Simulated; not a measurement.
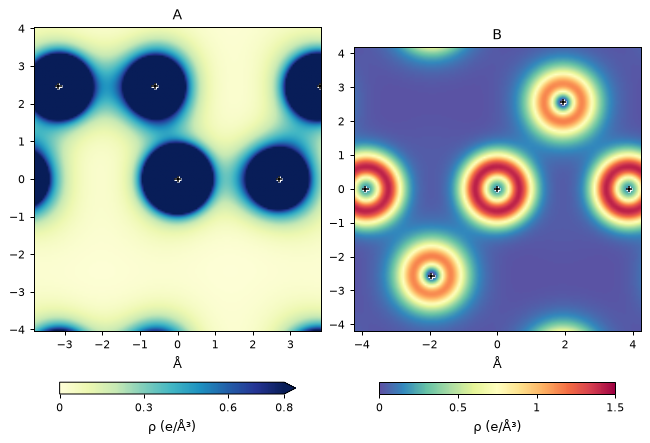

The valence pseudo-density of 2 systems, each on a plane through atoms (crosses mark nuclei in the plane).

These are results of an electronic-structure code, DFT, LDA, plane waves, PAW, not measurements.

System 1: CdSnAs2, the (110) plane of the conventional cell. Space group P3m1; started from the II-IV-V2 ordering on wurtzite lattice prototype, which need not be the ambient phase.

```
Cd Sn As
1.0
     4.26230    0.00000    0.00000
    -2.13115    3.69126    0.00000
     0.00000    0.00000    6.94044
Cd Sn As
1 1 2
Direct
  0.33333 0.66667 0.97669
  0.66667 0.33333 0.52071
  0.33333 0.66667 0.36377
  0.66667 0.33333 0.88883
```

System 2: BaS, the (110) plane of the conventional cell. Space group P6₃/mmc; started from the NiAs prototype, which need not be the ambient phase; computed pressure about −3 GPa in this cell.

Match each panel to its system.

Answer. Panel A is system 1, CdSnAs2: the plane holds Cd, Sn and As. Cd–As (2.54 Å): the density is about 0.45 e/Å³ at the midpoint. Panel B is system 2, BaS: the plane holds Ba and S. Ba–S (3.22 Å): the density is about 0.15 e/Å³ at the midpoint.

Wall times with 4 atoms in the input: LDA single point, 6.7 s; LDA relaxation, 70 s. They ran on 2 threads of Intel Xeon at 2.5 GHz (Skylake/Cascade Lake). The times give a sense of scale, and aren't a controlled comparison. The hosts were shared with other jobs. The program was a development build.
